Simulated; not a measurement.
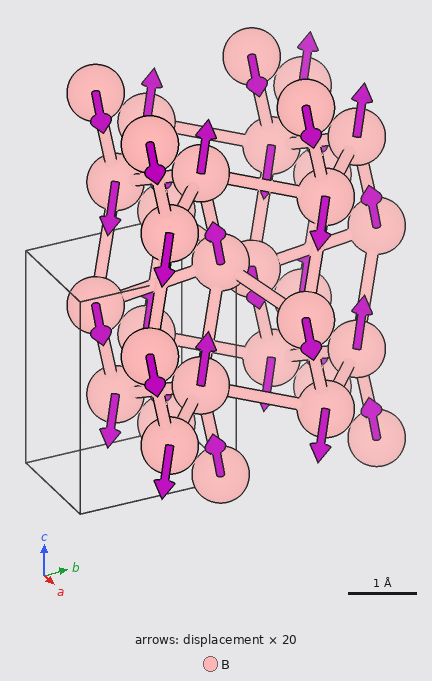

This is a relaxation of crystalline B (built on the alpha-gallium_64 type) (coarse preliminary run). The starting structure is drawn; purple arrows show the displacements (the part carried along by the change of the cell is left out), 20 times their true length.

A ball-and-stick model of the cell of the calculation, repeated 2 × 2 × 2 with one cell outlined, seen slightly off an axis.

Case: alpha-gallium type (Cmce, No. 64).

The calculation used DFT PBEsol, scalar-relativistic, plane waves, PAW. Settings: plane-wave cutoff 420 eV; k-point mesh 6 × 6 × 6; occupations gaussian; smearing width 0.1 eV; no spin polarisation; cell and atoms relaxed; force threshold 0.04 eV/Å; at most 70 steps.

What did the optimiser do to the structure, and how much energy did it gain?

Answer. After 4 accepted moves (5 points after the start) the energy has fallen by 160 meV per atom. The largest force component goes from 0.68 to 0.016 eV/Å. The pressure goes from −28.77 to −0.22 GPa. The SCF was repeated once at an unchanged geometry on a basis and grid sized afresh for the cell, which shifted the energy by 1.0 meV per atom at most. The largest moves relative to the cell, 0.043 Å, are those of B atoms. The volume changes by −14.2 %, with a = b 3.209 → 3.031 Å (−5.5 %), c 3.265 → 3.249 Å (−0.5 %), γ 118.9° → 122.2°. Near-neighbour distances that change, for instance: B–B 1.978 → 1.797 Å, B–B 2.021 → 1.863 Å, B–B 1.956 → 1.903 Å. Bond angles that change, for instance: B–B–B 106.5° → 102.0°, B–B–B 85.3° → 89.4°, B–B–B 113.1° → 117.2°. The space group stays Cmce (No. 64). The run took of the order of 6 core-seconds on a shared host.
